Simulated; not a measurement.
System: Hf, space group Im-3m (No. 229).

The given structure:
```cif
data_structure
_symmetry_space_group_name_H-M 'P 1'
_symmetry_Int_Tables_number 1
_cell_length_a 3.1037
_cell_length_b 3.1037
_cell_length_c 3.1037
_cell_angle_alpha 109.471
_cell_angle_beta 109.471
_cell_angle_gamma 109.471
_cell_volume 23.02
loop_
_atom_site_label
_atom_site_type_symbol
_atom_site_fract_x
_atom_site_fract_y
_atom_site_fract_z
_atom_site_occupancy
Hf1 Hf 0.00000 0.00000 0.00000 1
```

Input of one of the runs behind the figure:
```
crystal:
  lattice:
    - [-1.7677061136, 1.7677061136, 1.7677061136]
    - [1.7677061136, -1.7677061136, 1.7677061136]
    - [1.7677061136, 1.7677061136, -1.7677061136]
  atoms:
    - { symbol: Hf, position: [0.0, 0.0, 0.0] }
hamiltonian:
  xc: rpbe
  pseudopotentials:
    kind: paw
    paw:
      Hf: "pseudopotentials/Hf.paw"
basis:
  ecutwfc: 420
  fft_grid_basis: typed
kpoints:
  mp_grid: { grid: [14, 14, 14], shift: [0, 0, 0] }
magnetization:
  spin_polarized: false
scf:
  occupations: { method: fermi_dirac, width: 0.1 }
  lower_state_search: "off"
output:
  stress: true
  write_density: true
  write_potential: true
  elf: true
  volumetric_format: npy
```

Computed with an electronic-structure code: plane-wave DFT, scalar-relativistic PAW made under PBE with cores redone for the functional, no dispersion; the given relaxed cell is scaled uniformly, energy at zero smearing counts from the unscaled cell, pressure at the given Fermi-Dirac smearing is positive in compression. Level: RPBE, no spin polarisation.

```json
{"setting": "wave cutoff", "value": "420 eV"}
{"setting": "smearing width", "value": "0.1 eV"}
{"setting": "k mesh", "value": "14×14×14"}
```

V(given) is 23.02 Å³/atom.

What does the calculation give for the energy change per atom and pressure against V/V(given)? The V/V(given) takes the values 0.88, 0.92, 0.96, 1.00, 1.04, 1.08, 1.12.

A third-order Birch–Murnaghan fit gives V0 = 22.94 Å³/atom, B0 = 94.6 GPa and B′ = 3.3. The energy change per atom is 111 meV at V/V(given) 0.88 and 87 meV at 1.12; the lowest computed point is at V/V(given) 1.00 (0 meV), in a single well. The pressure falls from 14.83 GPa at V/V(given) 0.88 to −8.79 GPa at 1.12, and changes sign near 1.00.

```json
{"V/V(given)": "0.88", "energy change per atom (meV)": "111", "pressure (GPa)": "14.83"}
{"V/V(given)": "0.92", "energy change per atom (meV)": "45", "pressure (GPa)": "9.01"}
{"V/V(given)": "0.96", "energy change per atom (meV)": "10", "pressure (GPa)": "4.13"}
{"V/V(given)": "1.00", "energy change per atom (meV)": "0", "pressure (GPa)": "0.02"}
{"V/V(given)": "1.04", "energy change per atom (meV)": "12", "pressure (GPa)": "-3.43"}
{"V/V(given)": "1.08", "energy change per atom (meV)": "42", "pressure (GPa)": "-6.34"}
{"V/V(given)": "1.12", "energy change per atom (meV)": "87", "pressure (GPa)": "-8.79"}
```

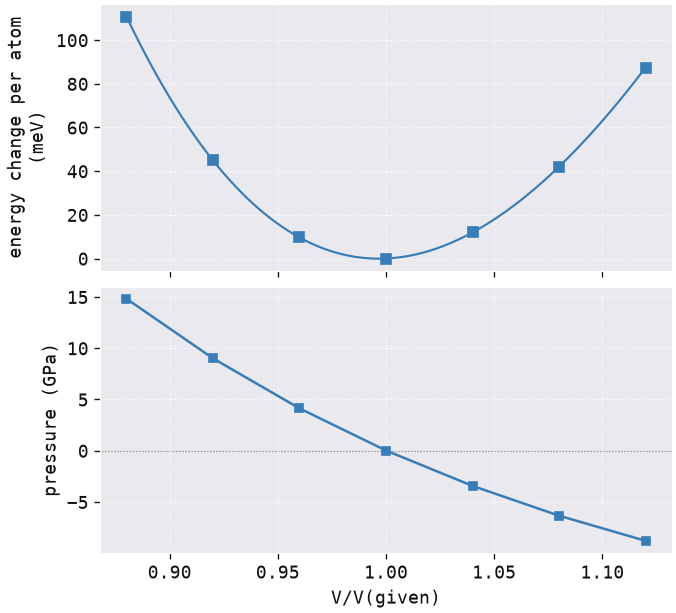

Cost: 7 timed runs behind this (RPBE equation of state) needed 1.2 to 2 s of wall time each (median 1.5 s), on 2 threads of Arm Neoverse V1. The hosts were shared with other jobs. The program was a development build.
